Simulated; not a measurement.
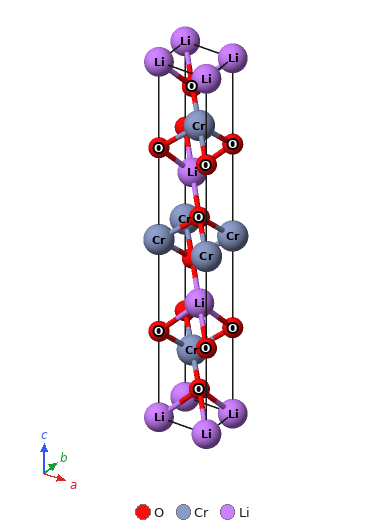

Ball-and-stick model, viewed slightly off an axis. The edges of the conventional unit cell are marked. Cell: a = 2.78 Å, b = 2.78 Å, c = 13.81 Å, α = 90.00°, β = 90.00°, γ = 120.00°.

The model is a generated cell, made by putting these elements into a known structure type (the compound may or may not exist in this form); its atoms and cell weren't optimised. It was run through an electronic-structure code as a DFT input.

**What structure is drawn here?**

The stoichiometry is LiCrO₂. The symmetry is that of R-3m (No. 166), on a rhombohedral (trigonal R) lattice. In terms of structure types, this is α-NaFeO₂ type. Atoms per cell: 12 (3 Li, 3 Cr, 6 O). Each O has three Cr and three Li in a distorted octahedral arrangement (about 1.9 Å to Cr, 2.0 Å to Li). The neighbours of Cr are six O in an octahedral arrangement at about 1.9 Å. Li is linked to six O in an octahedral arrangement at about 2.0 Å. Some metal-metal contacts may not be counted. With all bonds counted the structure is a three-dimensional framework. Leaving out the bonds to Li, what remains is CrO2 layers parallel to (001).

Run with an electronic-structure code, DFT, PAW plane waves, r2SCAN+U and these settings: a plane-wave cutoff of 500 eV, k-points about 0.38 Å⁻¹ apart, Fermi-Dirac smearing of 0.071 eV, U_eff = 4.62 eV on Cr d, collinear spins.

**Which atoms carry magnetic moments in this run, and how do they order?**

The state reached is antiferromagnetic. Sizes: Cr 2.4 μB; net moment 0.0 μB in the run's cell of 8 atoms.

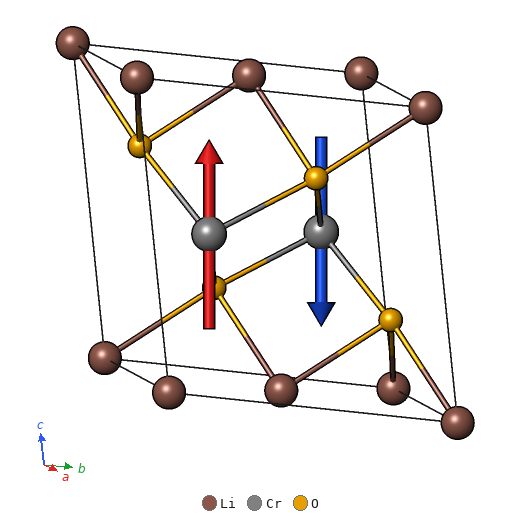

Site moments above 0.25 μB as arrows, small induced ones on non-metal atoms left out (red along the largest or up, blue against, purple across). The run's cell of 8 atoms is drawn in a reduced setting, so axes and origin can differ from the first picture.

**Metal or not?**

An insulator at this level, with a gap of 4.93 eV on the k-mesh.

**What charge does Bader's analysis assign to each element?**

Li +0.90 e; Cr +1.87 e; O -1.38 e.

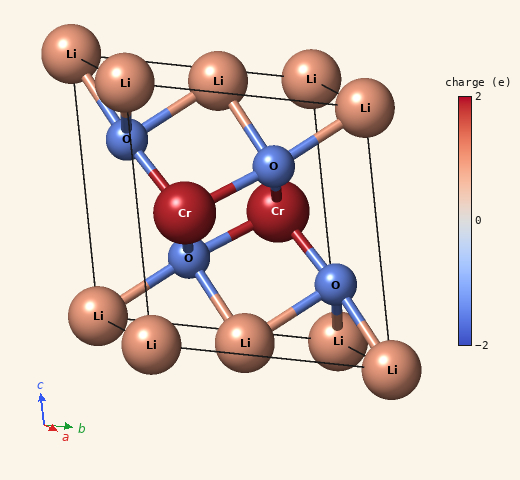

The atoms coloured by those charges. The run's cell of 8 atoms is drawn in a reduced setting, so axes and origin can differ from the first picture.

**Is the structure relaxed at this level of theory?**

No. The largest force is 2.06 eV/Å, on O. The pressure is 38.9 GPa, so the cell would expand.

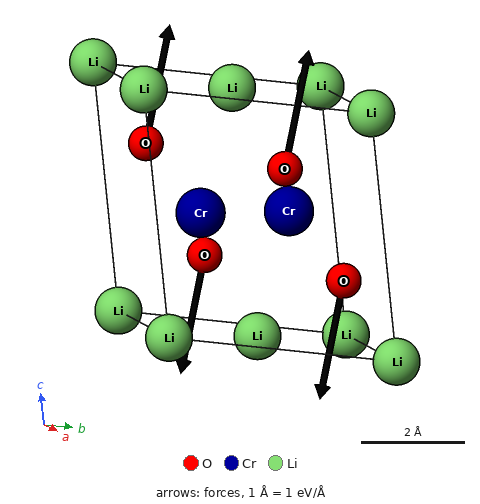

The forces as arrows. The run's cell of 8 atoms is drawn in a reduced setting, so axes and origin can differ from the first picture.

The run behind this (8 atoms in its input) took 9.4 min of wall time on one thread (processor not recorded). The program was a development build.
